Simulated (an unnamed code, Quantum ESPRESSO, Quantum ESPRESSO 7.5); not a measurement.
**Ballistic transmission: H₂ in line between two Zn chains**

How well does the junction conduct in the ballistic limit? It is: H₂ in line between two Zn chains.

Calculated with Quantum ESPRESSO 7.5; plane-wave DFT, PBE, GBRV ultrasoft pseudopotentials (cross-check by the unnamed code with PAW datasets).

### Step 1. Starting point

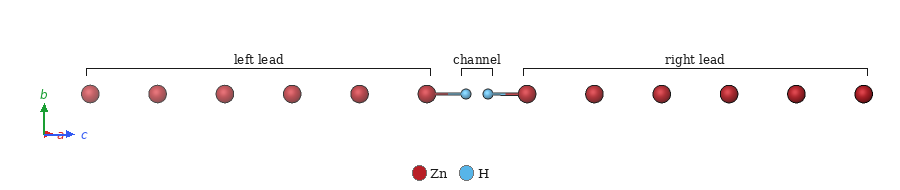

Start, viewed from the side, with the c axis across the page; zinc red, hydrogen blue.

The cell holds 14 atoms: 12 Zn and 2 H. Its edges and angles: a = 7.500 Å, b = 7.500 Å, c = 32.471 Å, α = 90.0°, β = 90.0°, γ = 90.0°. Regions: left lead, 6 atoms (6 Zn); channel, 2 atoms (2 H); right lead, 6 atoms (6 Zn). Vacuum lies along a and b. The structure is stacked along c, and the current runs across the ab planes.

### Step 2. Self-consistent run

One periodic cell holds a stretch of lead, the junction and more lead; the atoms stay as built.

The input, scf.in:

```
&control
  prefix = 'scf'
  outdir = './out'
  pseudo_dir = './pseudo'
  calculation = 'scf'
  tprnfor = .true.
/
&system
  ibrav = 0
  nat = 14
  ntyp = 2
  ecutwfc = 34
  ecutrho = 170
  occupations = 'smearing'
  smearing = 'mv'
  degauss = 0.01
/
&electrons
  conv_thr = 1e-07
  mixing_beta = 0.25
  electron_maxstep = 120
  mixing_mode = 'local-TF'
/
ATOMIC_SPECIES
  Zn  65.3800  zn_pbe_v1.uspp.F.UPF
  H   1.0080  h_pbe_v1.4.uspp.F.UPF
CELL_PARAMETERS angstrom
  7.50000000000000 0.00000000000000 0.00000000000000
  0.00000000000000 7.50000000000000 0.00000000000000
  0.00000000000000 0.00000000000000 32.47100000000000
ATOMIC_POSITIONS crystal
  Zn  0.500000000000 0.500000000000 0.000000000000
  Zn  0.500000000000 0.500000000000 0.080071448369
  Zn  0.500000000000 0.500000000000 0.160142896739
  Zn  0.500000000000 0.500000000000 0.240214345108
  Zn  0.500000000000 0.500000000000 0.320285793477
  Zn  0.500000000000 0.500000000000 0.400357241847
  H   0.500000000000 0.500000000000 0.446875673678
  H   0.500000000000 0.500000000000 0.473052877953
  Zn  0.500000000000 0.500000000000 0.519571309784
  Zn  0.500000000000 0.500000000000 0.599642758153
  Zn  0.500000000000 0.500000000000 0.679714206523
  Zn  0.500000000000 0.500000000000 0.759785654892
  Zn  0.500000000000 0.500000000000 0.839857103261
  Zn  0.500000000000 0.500000000000 0.919928551631
K_POINTS automatic
  1 1 3 0 0 0
```

Run with:

```bash
OMP_NUM_THREADS=1 mpirun -n 4 pw.x -nk 1 -in scf.in > scf.out
```

Output:

```text
Program PWSCF v.7.5 starts
[citation notice left out]

     Parallel version (MPI & OpenMP), running on       4 processor cores
     Number of MPI processes:                 4
     Threads/MPI process:                     1

     MPI processes distributed on     1 nodes
[...]
Current dimensions of program PWSCF are:
     Max number of different atomic species (ntypx) = 10
     Max number of k-points (npk) =  40000
     Max angular momentum in pseudopotentials (lmaxx) =  4
     Message from routine setup:
     using ibrav=0 with symmetry is DISCOURAGED, use correct ibrav instead

     R & G space division:  proc/nbgrp/npool/nimage =       4
     Subspace diagonalization in iterative solution of the eigenvalue problem:
     a serial algorithm will be used

     Parallelization info
     --------------------
     sticks:   dense  smooth     PW     G-vecs:    dense   smooth      PW
     Min         677     544    138               115319    82514   10514
     Max         678     545    139               115344    82527   10525
     Sum        2709    2177    553               461307   330075   42075

     Using Slab Decomposition

     bravais-lattice index     =            0
     lattice parameter (alat)  =      14.1729  a.u.
     unit-cell volume          =   12325.7908 (a.u.)^3
     number of atoms/cell      =           14
     number of atomic types    =            2
     number of electrons       =       242.00
     number of Kohn-Sham states=          145
     kinetic-energy cutoff     =      34.0000  Ry
     charge density cutoff     =     170.0000  Ry
     scf convergence threshold =      1.0E-07
     mixing beta               =       0.2500
     number of iterations used =            8  local-TF  mixing
     Exchange-correlation=  SLA  PW   PBX  PBC
                           (   1   4   3   4   0   0   0)

     celldm(1)=  14.172946  celldm(2)=   0.000000  celldm(3)=   0.000000
     celldm(4)=   0.000000  celldm(5)=   0.000000  celldm(6)=   0.000000

     crystal axes: (cart. coord. in units of alat)
               a(1) = (   1.000000   0.000000   0.000000 )
               a(2) = (   0.000000   1.000000   0.000000 )
               a(3) = (   0.000000   0.000000   4.329467 )

     reciprocal axes: (cart. coord. in units 2 pi/alat)
               b(1) = (  1.000000  0.000000  0.000000 )
               b(2) = (  0.000000  1.000000  0.000000 )
               b(3) = (  0.000000  0.000000  0.230975 )

     PseudoPot. # 1 for Zn read from file:
     ./pseudo/zn_pbe_v1.uspp.F.UPF
     Pseudo is Ultrasoft, Zval = 20.0
     Generated by new atomic code, or converted to UPF format
     Using radial grid of  943 points,  6 beta functions with:
                l(1) =   0
                l(2) =   0
                l(3) =   1
                l(4) =   1
                l(5) =   2
                l(6) =   2
     Q(r) pseudized with  8 coefficients,  rinner =    1.100   1.100   1.100
                                                       1.100   1.100

     PseudoPot. # 2 for H  read from file:
     ./pseudo/h_pbe_v1.4.uspp.F.UPF
     Pseudo is Ultrasoft, Zval =  1.0
     Generated by new atomic code, or converted to UPF format
     Using radial grid of  615 points,  2 beta functions with:
                l(1) =   0
                l(2) =   0
     Q(r) pseudized with  8 coefficients,  rinner =    0.700

     atomic species   valence    mass     pseudopotential
     Zn               20.00    65.38000     Zn( 1.00)
     H                 1.00     1.00800     H ( 1.00)

      8 Sym. Ops. (no inversion) found

   Cartesian axes

     site n.     atom                  positions (alat units)
         1        Zn     tau(   1) = (   0.5000000   0.5000000   0.0000000  )
         2        Zn     tau(   2) = (   0.5000000   0.5000000   0.3466667  )
         3        Zn     tau(   3) = (   0.5000000   0.5000000   0.6933333  )
         4        Zn     tau(   4) = (   0.5000000   0.5000000   1.0400000  )
         5        Zn     tau(   5) = (   0.5000000   0.5000000   1.3866667  )
         6        Zn     tau(   6) = (   0.5000000   0.5000000   1.7333333  )
         7        H      tau(   7) = (   0.5000000   0.5000000   1.9347333  )
         8        H      tau(   8) = (   0.5000000   0.5000000   2.0480667  )
         9        Zn     tau(   9) = (   0.5000000   0.5000000   2.2494667  )
        10        Zn     tau(  10) = (   0.5000000   0.5000000   2.5961333  )
        11        Zn     tau(  11) = (   0.5000000   0.5000000   2.9428000  )
        12        Zn     tau(  12) = (   0.5000000   0.5000000   3.2894667  )
        13        Zn     tau(  13) = (   0.5000000   0.5000000   3.6361333  )
        14        Zn     tau(  14) = (   0.5000000   0.5000000   3.9828000  )

     number of k points=     2  Marzari-Vanderbilt smearing, width (Ry)=  0.0100
                       cart. coord. in units 2pi/alat
        k(    1) = (   0.0000000   0.0000000   0.0000000), wk =   0.6666667
        k(    2) = (   0.0000000   0.0000000   0.0769918), wk =   1.3333333

     Dense  grid:   461307 G-vectors     FFT dimensions: (  60,  60, 256)

     Smooth grid:   330075 G-vectors     FFT dimensions: (  54,  54, 240)

     Estimated max dynamical RAM per process >     560.30 MB

     Estimated total dynamical RAM >       2.19 GB

     Initial potential from superposition of free atoms

     starting charge     241.9983, renormalised to     242.0000

     negative rho (up, down):  3.638E-04 0.000E+00
     Starting wfcs are  158 randomized atomic wfcs

     total cpu time spent up to now is        3.5 secs

     per-process dynamical memory:   155.1 Mb

     Self-consistent Calculation

     iteration #  1     ecut=    34.00 Ry     beta= 0.25
     Davidson diagonalization with overlap
     ethr =  1.00E-02,  avg # of iterations =  4.5

     Threshold (ethr) on eigenvalues was too large:
     Diagonalizing with lowered threshold

     Davidson diagonalization with overlap
     ethr =  1.66E-04,  avg # of iterations = 13.5

     negative rho (up, down):  2.399E-05 0.000E+00

     total cpu time spent up to now is       22.0 secs

     total energy              =   -5539.98211027 Ry
     estimated scf accuracy    <       0.43164983 Ry

     iteration #  2     ecut=    34.00 Ry     beta= 0.25
[...]
total energy              =   -5539.86872944 Ry
     estimated scf accuracy    <       0.27776093 Ry

     iteration #  3     ecut=    34.00 Ry     beta= 0.25
[...]
total energy              =   -5539.90268720 Ry
[...]
total energy              =   -5539.90312159 Ry
     estimated scf accuracy    <       0.00020105 Ry

     iteration # 12     ecut=    34.00 Ry     beta= 0.25
[...]
negative rho (up, down):  1.458E-04 0.000E+00

[...]
total energy              =   -5539.90316609 Ry
     estimated scf accuracy    <       0.00037142 Ry

     iteration # 13     ecut=    34.00 Ry     beta= 0.25
[...]
negative rho (up, down):  1.488E-04 0.000E+00

[...]
total energy              =   -5539.90313039 Ry
     estimated scf accuracy    <       0.00043757 Ry

     iteration # 14     ecut=    34.00 Ry     beta= 0.25
[...]
negative rho (up, down):  5.978E-04 0.000E+00

[...]
total energy              =   -5539.90298498 Ry
     estimated scf accuracy    <       0.00031830 Ry

     iteration # 15     ecut=    34.00 Ry     beta= 0.25
[...]
negative rho (up, down):  2.958E-04 0.000E+00

[...]
total energy              =   -5539.90302447 Ry
     estimated scf accuracy    <       0.00002641 Ry

     iteration # 16     ecut=    34.00 Ry     beta= 0.25
[...]
negative rho (up, down):  2.734E-04 0.000E+00

[...]
total energy              =   -5539.90302559 Ry
     estimated scf accuracy    <       0.00001438 Ry

     iteration # 17     ecut=    34.00 Ry     beta= 0.25
[...]
negative rho (up, down):  5.138E-05 0.000E+00

[...]
total energy              =   -5539.90303961 Ry
     estimated scf accuracy    <       0.00000965 Ry

     iteration # 18     ecut=    34.00 Ry     beta= 0.25
[...]
negative rho (up, down):  3.886E-05 0.000E+00

[...]
total energy              =   -5539.90304128 Ry
     estimated scf accuracy    <       0.00000324 Ry

     iteration # 19     ecut=    34.00 Ry     beta= 0.25
[...]
negative rho (up, down):  4.314E-05 0.000E+00

[...]
total energy              =   -5539.90304121 Ry
     estimated scf accuracy    <       0.00000122 Ry

     iteration # 20     ecut=    34.00 Ry     beta= 0.25
[...]
negative rho (up, down):  3.598E-05 0.000E+00

[...]
total energy              =   -5539.90304120 Ry
     estimated scf accuracy    <       0.00000136 Ry

     iteration # 21     ecut=    34.00 Ry     beta= 0.25
[...]
negative rho (up, down):  3.792E-05 0.000E+00

[...]
total energy              =   -5539.90304153 Ry
     estimated scf accuracy    <       0.00000012 Ry

     iteration # 22     ecut=    34.00 Ry     beta= 0.25
[...]
negative rho (up, down):  4.235E-05 0.000E+00

[...]
End of self-consistent calculation

          k = 0.0000 0.0000 0.0000 ( 41193 PWs)   bands (ev):

  -127.9093-127.9092-127.5377-127.5376-127.4973-127.4973-127.4871-127.4871
  -127.4833-127.4833-127.4821-127.4814 -82.0715 -82.0715 -82.0712 -82.0712
   -82.0192 -82.0188 -81.7205 -81.7205 -81.7197 -81.7197 -81.6802 -81.6802
   -81.6802 -81.6802 -81.6701 -81.6701 -81.6700 -81.6700 -81.6662 -81.6662
   -81.6661 -81.6661 -81.6650 -81.6650 -81.6647 -81.6647 -81.6119 -81.6115
   -81.5734 -81.5729 -81.5660 -81.5634 -81.5593 -81.5544 -81.5492 -81.5439
   -11.3019  -9.1815  -8.9186  -8.8306  -8.8225  -8.8225  -8.8009  -8.8009
    -8.7743  -8.7732  -8.7724  -8.7713  -8.7604  -8.5807  -8.5732  -8.5732
    -8.5466  -8.5466  -8.5018  -8.5018  -8.4910  -8.4544  -8.4540  -8.4538
    -8.4534  -8.4414  -8.4414  -8.4307  -8.4300  -8.4233  -8.4229  -8.4117
    -8.4115  -8.3981  -8.3979  -8.3840  -8.3838  -8.3742  -8.3742  -8.3703
    -8.3700  -8.3581  -8.3578  -8.3481  -8.3479  -8.3018  -8.3004  -8.3004
    -8.2284  -8.2284  -8.2170  -8.1615  -8.1615  -8.1057  -8.1057  -8.0736
    -8.0650  -8.0650  -8.0154  -7.9386  -7.9302  -6.0022  -5.9675  -5.7628
    -5.6593  -5.2049  -5.0674  -4.2894  -4.1573  -3.0060  -2.9072  -1.4000
    -1.3309  -0.5000  -0.5000  -0.3703  -0.3703  -0.3162  -0.3162   0.0710
     0.0710   0.1981   0.1981   0.4478   0.6206   0.8178   0.8178   0.9974
     0.9975   1.0515   1.2096   1.2135   1.5987   1.6069   1.8279   1.8279
     2.0582

          k = 0.0000 0.0000 0.0770 ( 41286 PWs)   bands (ev):

  -127.9093-127.9093-127.5377-127.5376-127.4974-127.4973-127.4872-127.4871
  -127.4834-127.4833-127.4822-127.4813 -82.0718 -82.0718 -82.0713 -82.0713
   -82.0194 -82.0191 -81.7206 -81.7206 -81.7200 -81.7200 -81.6805 -81.6805
   -81.6803 -81.6803 -81.6704 -81.6704 -81.6701 -81.6701 -81.6665 -81.6665
   -81.6664 -81.6664 -81.6652 -81.6652 -81.6647 -81.6647 -81.6121 -81.6117
   -81.5733 -81.5730 -81.5660 -81.5636 -81.5596 -81.5549 -81.5495 -81.5449
   -11.3020  -9.1817  -8.9123  -8.8533  -8.8229  -8.8229  -8.8008  -8.8008
    -8.7744  -8.7732  -8.7726  -8.7715  -8.7279  -8.6195  -8.5727  -8.5727
    -8.5477  -8.5477  -8.5014  -8.5014  -8.4546  -8.4544  -8.4539  -8.4536
    -8.4526  -8.4423  -8.4423  -8.4310  -8.4303  -8.4235  -8.4231  -8.4119
    -8.4116  -8.3981  -8.3980  -8.3838  -8.3837  -8.3733  -8.3733  -8.3703
    -8.3701  -8.3581  -8.3580  -8.3481  -8.3479  -8.3363  -8.3012  -8.3012
    -8.2285  -8.2285  -8.1876  -8.1618  -8.1618  -8.1062  -8.1062  -8.0960
    -8.0659  -8.0659  -7.9982  -7.9512  -7.9232  -6.0150  -5.9344  -5.8268
    -5.5664  -5.3519  -4.8799  -4.5570  -3.8444  -3.4123  -2.4603  -1.9245
    -0.8074  -0.4829  -0.4829  -0.4323  -0.4323  -0.2278  -0.2278  -0.0519
    -0.0519  -0.0470   0.3473   0.3473   0.6319   0.6319   0.8681   1.1486
     1.2078   1.2078   1.2521   1.3819   1.4586   1.5876   1.5876   1.7974
     1.9558

     the Fermi energy is    -0.6876 ev

!    total energy              =   -5539.90304173 Ry
     estimated scf accuracy    <       0.00000009 Ry
     smearing contrib. (-TS)   =       0.00054059 Ry
     internal energy E=F+TS    =   -5539.90358232 Ry

     The total energy is F=E-TS. E is the sum of the following terms:
     one-electron contribution =   -8572.49643291 Ry
     hartree contribution      =    4246.36352815 Ry
     xc contribution           =    -505.96071586 Ry
     ewald contribution        =    -707.80996171 Ry

     convergence has been achieved in  22 iterations

     Forces acting on atoms (cartesian axes, Ry/au):

     atom    1 type  1   force =     0.00000000    0.00000000   -0.00019752
     atom    2 type  1   force =     0.00000000    0.00000000   -0.00046238
     atom    3 type  1   force =     0.00000000    0.00000000   -0.00065195
     atom    4 type  1   force =     0.00000000    0.00000000   -0.00064987
     atom    5 type  1   force =     0.00000000    0.00000000   -0.00298482
     atom    6 type  1   force =     0.00000000    0.00000000   -0.10873673
     atom    7 type  2   force =     0.00000000    0.00000000   -0.04291257
     atom    8 type  2   force =     0.00000000    0.00000000    0.04289690
     atom    9 type  1   force =     0.00000000    0.00000000    0.10867439
     atom   10 type  1   force =     0.00000000    0.00000000    0.00300214
     atom   11 type  1   force =     0.00000000    0.00000000    0.00070691
     atom   12 type  1   force =     0.00000000    0.00000000    0.00063189
     atom   13 type  1   force =     0.00000000    0.00000000    0.00049137
     atom   14 type  1   force =     0.00000000    0.00000000    0.00019222

     Total force =     0.165335     Total SCF correction =     0.001574

[...]
=------------------------------------------------------------------------------=
   JOB DONE.
=------------------------------------------------------------------------------=
```

Elapsed: 3.4 min, on 4 MPI ranks of Arm Neoverse V2, shared host; peak memory 2.2 GiB; 13 min of CPU time.

Numbers from this step:

```
free energy  : -75374.2207 eV
Fermi energy : -0.6876 eV
```

The program's own clock; routines nest. Time by routine:

```
     routine  wall time (s)  calls
       PWSCF          201.3      1
   electrons          196.1      1
     c_bands          148.6     23
     cegterg          146.7     46
       h_psi          80.71    194
        fftw          66.56  36446
    vloc_psi          57.74    194
    sum_band          27.24     23
      calbec          16.95    248
h_psi:calbec          11.19    194
  add_vuspsi          11.08    194
       s_psi          11.07    194
     mix_rho          10.79     23
        newd           8.14     23
```

The run needed 22 iterations to bring the estimated error under 1e-07 Ry; the largest force on any atom, held or free, is 2.80 eV/Å.

(Part 1 of 4 ends here.)

[Logs are printed without paths, hosts, clocks, repeated set-up lines and the standing remarks that a program may print on its own settings, such as how far it seeks lower states.]

[Hosts, paths, dates, database ids (printed as entryN), source tags and the programs' standing remarks are cut or masked in the printed files.]

[Maps of the electrostatic potential energy from the unnamed code leave out the sawtooth potential of an applied field or a dipole correction, so their vacuum need not be flat; planar profiles and work functions include it.]
